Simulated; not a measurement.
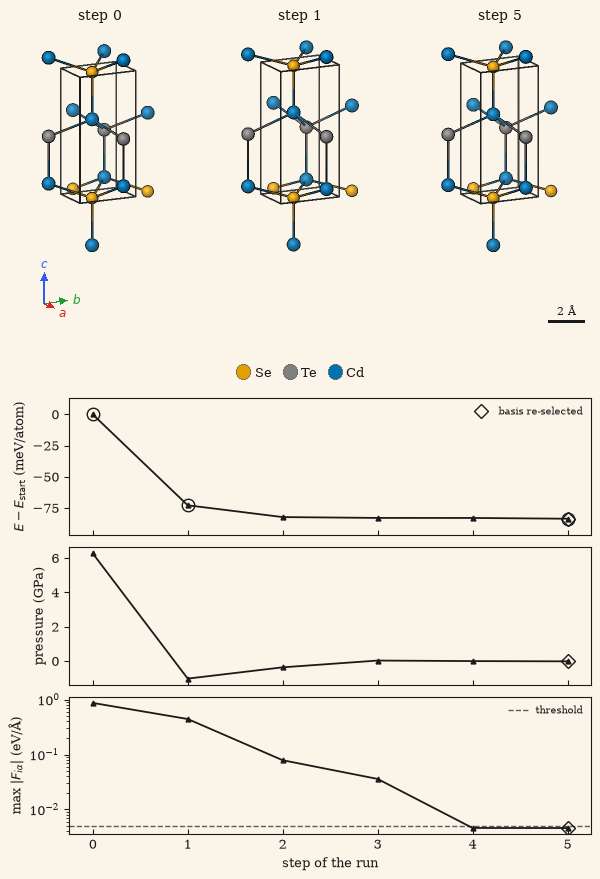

Frames of a relaxation of solid Cd$_{2}$TeSe (a generated structure, set up in P3m1), marked on the history of the run. A ball-and-stick model of the cell of the calculation, seen slightly off an axis.

Level of theory: DFT, PBE, plane waves, PAW.

Input file:
```yaml
crystal:
  lattice:
    - [4.3647457727, 0.0, 0.0]
    - [-2.1823728863, 3.7799807202, 0.0]
    - [0.0, 0.0, 7.1276298468]
  atoms:
    - { symbol: Se, position: [0.6666666667, 0.3333333333, 0.0] }
    - { symbol: Te, position: [0.3333333333, 0.6666666667, 0.5] }
    - { symbol: Cd, position: [0.6666666667, 0.3333333333, 0.625] }
    - { symbol: Cd, position: [0.3333333333, 0.6666666667, 0.125] }
kpoints:
  mp_grid: { grid: [6, 6, 4] }
hamiltonian:
  xc: pbe
scf:
  occupations: { method: fermi_dirac, width: 0.02 }
relax:
  f_tol: 0.005
  cell: {}
```

Command:
```bash
dft run input.yaml --threads 2 --pin off --max-ram 2211MiB --backend cpu --events-out ev --progress --plain --runs-dir out
```

### Describe the path.

After 4 accepted moves (5 points after the start) the energy has fallen by 83.5 meV per atom. Largest force component: 0.87 eV/Å at the start, 0.0046 eV/Å at the end. Pressure: 6.27 GPa at the start and −0.01 GPa at the end. At 1 point the geometry stayed and the basis and grid were re-selected for the new cell (energy shift of 0.6 meV per atom at most each time). The largest move relative to the cell is that of Cd3, 0.11 Å along +c. Largest moves by element: Cd 0.11 Å, Te 0.02 Å, Se 0.02 Å. The drawn cell changes as follows: a = b 4.365 → 4.531 Å (+3.8 %), c 7.128 → 7.413 Å (+4.0 %); the volume changes by +12.1 %. Some distances before and after: Te2–Cd4 2.673 → 2.868 Å, Te2–Cd3 2.673 → 2.824 Å, Se1–Cd4 2.673 → 2.735 Å, Se1–Cd3 2.673 → 2.683 Å. Among the angles between lasting bonds that change: Te2–Cd3–Te2 109.5° → 106.7°, Cd3–Te2–Cd3 109.5° → 106.7°, Se1–Cd3–Te2 109.5° → 112.1°. The space group stays P3m1 (No. 156). The run took 35 s on 2 threads of Arm Neoverse V1, on a shared host, peak memory 0.44 GiB. From step 0 to 1: Cd atoms move most (0.19 Å), volume +15.3 %, energy −72.7 meV per atom. From step 1 to 5: Cd4 moves most (0.07 Å), volume −2.8 %, energy −10.8 meV per atom.

| step | E − E(0), meV/atom | largest force component, eV/Å | pressure, GPa | volume, Å³/atom | note |
| --- | --- | --- | --- | --- | --- |
| 0 | 0.00 | 0.8697 | 6.27 | 29.399 |  |
| 1 | -72.74 | 0.4431 | -1.02 | 33.902 |  |
| 2 | -82.19 | 0.0787 | -0.36 | 33.286 |  |
| 3 | -82.86 | 0.0360 | 0.04 | 32.926 |  |
| 4 | -82.89 | 0.0046 | 0.00 | 32.957 |  |
| 5 | -83.50 | 0.0046 | -0.01 | 32.957 | same geometry, new basis |
